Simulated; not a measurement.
# HfSiO4: what the fields show

```xyz
24
Lattice="1.4798 -0.7151 -9.7103 -3.5220 0.0147 -0.5378 -0.0290 6.7345 0.3736" Properties=species:S:1:pos:R:3 pbc="T T T"
Hf   -0.6201   -0.4872   -7.7543
Hf    0.4011   -0.1370   -2.6303
Si   -1.0229    1.2517   -5.0688
Si   -0.0018    1.6019    0.0552
O    -1.2784    0.7427   -3.4094
O     1.2225    0.3778   -7.9956
O    -0.7612    1.7826   -6.7680
O     0.2599    2.1329   -1.6440
O    -0.9287   -0.3762   -5.7301
O    -3.4296   -0.0113   -1.1439
O    -0.2892    0.9070   -9.8828
O     0.7319    1.2573   -4.7587
Hf   -1.5595    3.4748   -1.4940
Hf   -2.5806    3.1246   -6.6180
Si   -1.0583    4.6903   -4.7432
Si   -2.0794    4.3401   -9.8672
O    -1.3031    5.0808   -3.1291
O    -2.3242    4.7305   -8.2532
O    -0.7943    4.3396   -6.4814
O    -3.2952    4.7045   -1.8951
O    -1.0789    2.9380   -4.6562
O     1.4220    2.5731   -9.2424
O    -1.7753    4.9563   -0.0400
O    -2.7965    4.6061   -5.1641
```

Space group Cm (the run itself found P1); a cell that goes back to a database of computed crystals (as listed there, or changed since), not necessarily the ambient phase; started from the RbAlF4-123 prototype, which need not be the ambient phase; changed on purpose from its base cell (shaken).

Level of theory: DFT, PBEsol, plane waves, PAW.

In a PAW calculation such maps are meaningful between the atoms, not at the nuclei.

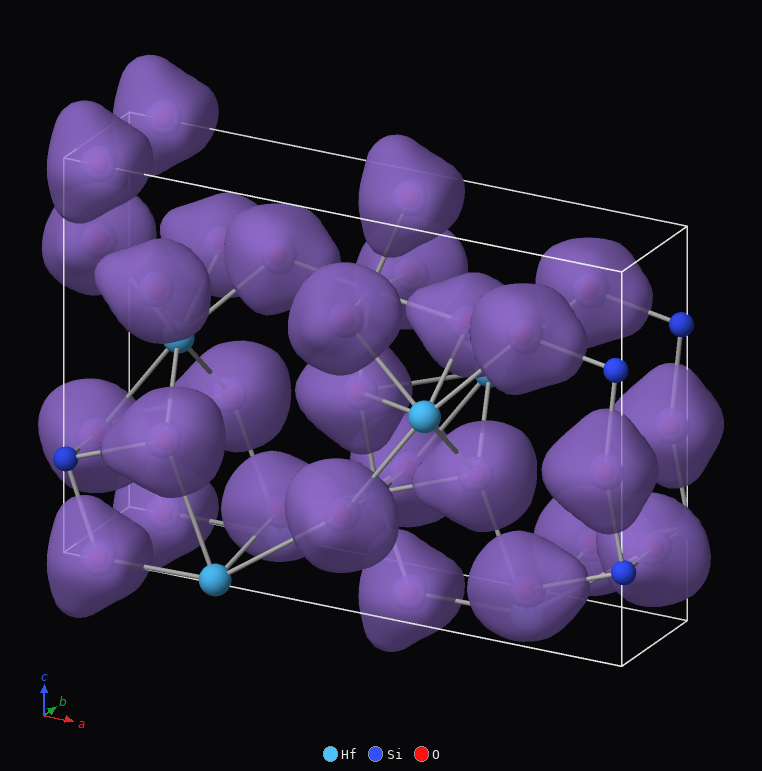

Figure 1. Isosurface of the electron localisation function at 0.6 (purple), seen slightly off an axis. Core shells and regions of very low density are left out. Sticks mark near contacts.

Question: Identify the bonds, lone pairs and shells in this picture.

Answer: The surface consists of 16 regions on O in which the atom's valence shell and bonds are merged, counted in one cell of 24 atoms. Regions shared between cells count once. Profiles from the grid: Si–O (1.68 Å): the ELF peaks at about 0.85 between the atoms. Hf–O (2.05 Å): the ELF peaks at about 0.85 in the valence shell of O, 0.6 Å from its nucleus, and drops to about 0.20 between the two atoms: no shared electron pair shows on this line.

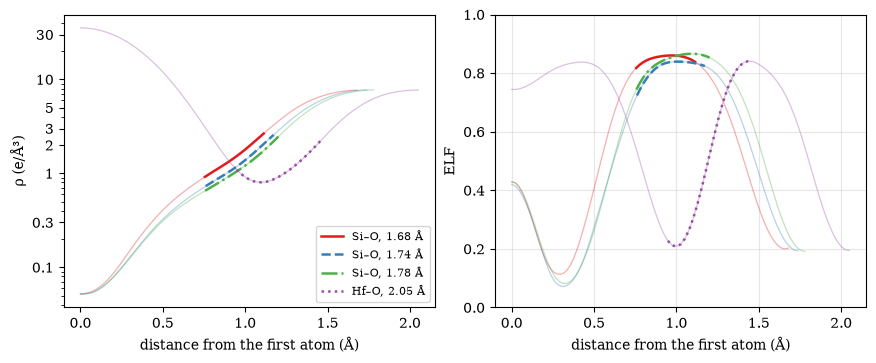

Figure 2. Valence pseudo-density and ELF along straight lines between neighbouring atoms. Thin, pale parts lie inside the atomic spheres.

Question: Compare the contacts.

Answer: Si–O (1.68 Å): ρ is about 1.1 e/Å³ halfway; the ELF peaks at about 0.85 between the atoms.
Si–O (1.74 Å): the density is about 0.95 e/Å³ at the midpoint; the ELF peaks at about 0.85 between the atoms.
Si–O (1.78 Å): the density is about 0.9 e/Å³ at the midpoint; the ELF peaks at about 0.85 between the atoms.
Hf–O (2.05 Å): ρ at the midpoint is about 0.86 e/Å³; the ELF peaks at about 0.85 in the valence shell of O, 0.6 Å from its nucleus, and drops to about 0.20 between the two atoms: no localised pair shows between them.

Question: Does the calculation make it a metal, or give it a gap?

Answer: It is gapped, with a Kohn–Sham gap of 3.8 eV on the k-point mesh, an upper bound to the gap of this method.

Timing: the PBEsol relaxation behind this (12 atoms in its input) took 4 min of wall time on one NVIDIA H100 GPU, with 2 threads of AMD EPYC 7R13 (Zen 3). The host was shared with other jobs. The program was a development build.
